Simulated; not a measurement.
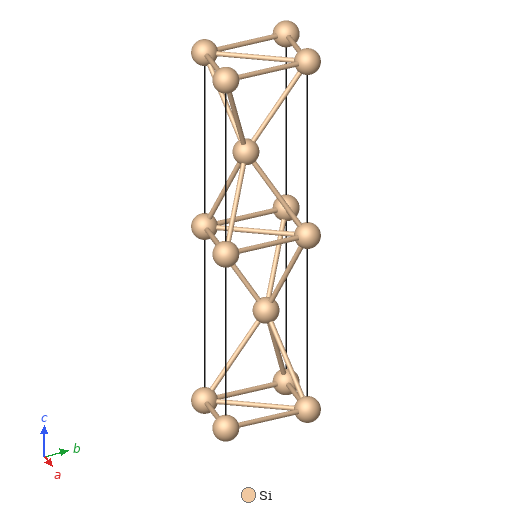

System: Si, space group P6_3/mmc (No. 194). The picture shows the conventional cell.

Structure:
```
CELL_PARAMETERS angstrom
2.73045 0.00000 0.00000
-1.36523 2.36464 0.00000
0.00000 0.00000 9.05717
ATOMIC_POSITIONS crystal
Si 0.00000 0.00000 0.00000
Si 0.00000 0.00000 0.50000
Si 0.33333 0.66667 0.25000
Si 0.66667 0.33333 0.75000
```

One of the inputs:
```
crystal:
  lattice:
    - [2.6935515944, 0.0, 0.0]
    - [-1.3467757972, 2.3326841072, 0.0]
    - [0.0, 0.0, 8.9347577931]
  atoms:
    - { symbol: Si, position: [0.0, 0.0, 0.0] }
    - { symbol: Si, position: [0.0, 0.0, 0.5] }
    - { symbol: Si, position: [0.3333333333, 0.6666666667, 0.25] }
    - { symbol: Si, position: [0.6666666667, 0.3333333333, 0.75] }
hamiltonian:
  xc: rpbe
  pseudopotentials:
    kind: paw
    paw:
      Si: "pseudopotentials/Si.paw"
basis:
  ecutwfc: 420
  fft_grid_basis: typed
kpoints:
  mp_grid: { grid: [15, 15, 4], shift: [0, 0, 0] }
magnetization:
  spin_polarized: false
scf:
  occupations: { method: fermi_dirac, width: 0.1 }
  lower_state_search: "off"
output:
  stress: true
```

Run as:
```bash
dft run input.yaml --threads 2 --pin off --max-ram 5120MiB --backend cpu --events-out ev --progress --plain --runs-dir out
```

Method: plane-wave DFT, scalar-relativistic PAW made under PBE with cores redone for the functional, no dispersion; the given relaxed cell is scaled uniformly, energy at zero smearing counts from the unscaled cell, pressure at the given Fermi-Dirac smearing is positive in compression. Level: RPBE, no spin polarisation.

wave cutoff 420 eV; smearing width 0.1 eV; k mesh 15×15×4.

V(given) is 14.62 Å³/atom.

What does the calculation give for the energy change per atom against V/V(given)? The V/V(given) takes the values 0.88, 0.92, 0.96, 1.00, 1.04, 1.08, 1.12.

A third-order Birch–Murnaghan fit gives V0 = 14.60 Å³/atom, B0 = 83 GPa and B′ = 4.3. The energy change per atom is 66.59 meV at V/V(given) 0.88 and 45.71 meV at 1.12; the lowest computed point is at V/V(given) 1.00 (0.00 meV), and no other minimum shows.

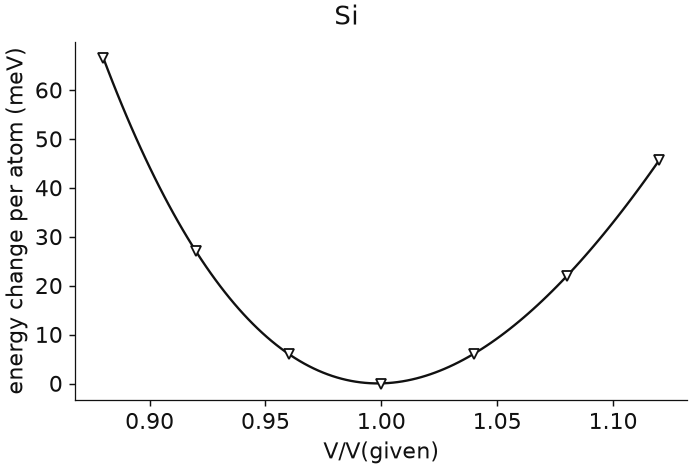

Run times: 7 timed runs behind this (RPBE equation of state; inputs of 4 atoms) needed 2.1 to 3.4 s of wall time each (median 2.4 s), on 2 threads of Intel Xeon Platinum 8488C (Sapphire Rapids). The hosts were shared, and the program was a development build.
